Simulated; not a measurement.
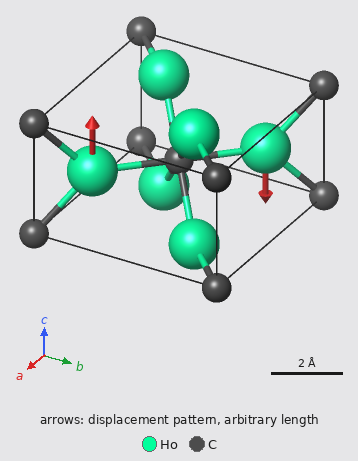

One vibrational mode of solid Ho$_{2}$C (a generated structure) at the zone centre. Displacements are drawn as red arrows; their common scale and sign are arbitrary. A ball-and-stick model of the cell of the calculation, seen from a free direction.

These are results of an electronic-structure code, DFT PBE, scalar-relativistic, plane waves, PAW; 4f electrons in the core of a trivalent norm-conserving potential, not measurements. (plane-wave cutoff 690 eV; k-point mesh 6 × 6 × 10; occupations fermi dirac; smearing width 0.15 eV; no spin polarisation)

The frequencies depend somewhat on the k-mesh and the smearing.

**Give the symmetry, activity and frequency of this mode.**

This is the E_g mode (doubly degenerate; one member of the set is drawn) at 98 cm⁻¹, optical level 3 of 11, counted from below, Raman-active by symmetry. The C atoms stay at rest; all motion is along c; atoms of one kind move against one another, with no net shift of their sublattice.

Timing: the PBE phonon run behind this took 27 min on one thread of Arm Neoverse V2, with a peak memory of 2 GiB. Command: `dft run input.yaml --threads 1 --pin off --max-ram 2560MiB --backend cpu --events-out ev --progress --plain --runs-dir out`. The host was shared, and the program was a development build.
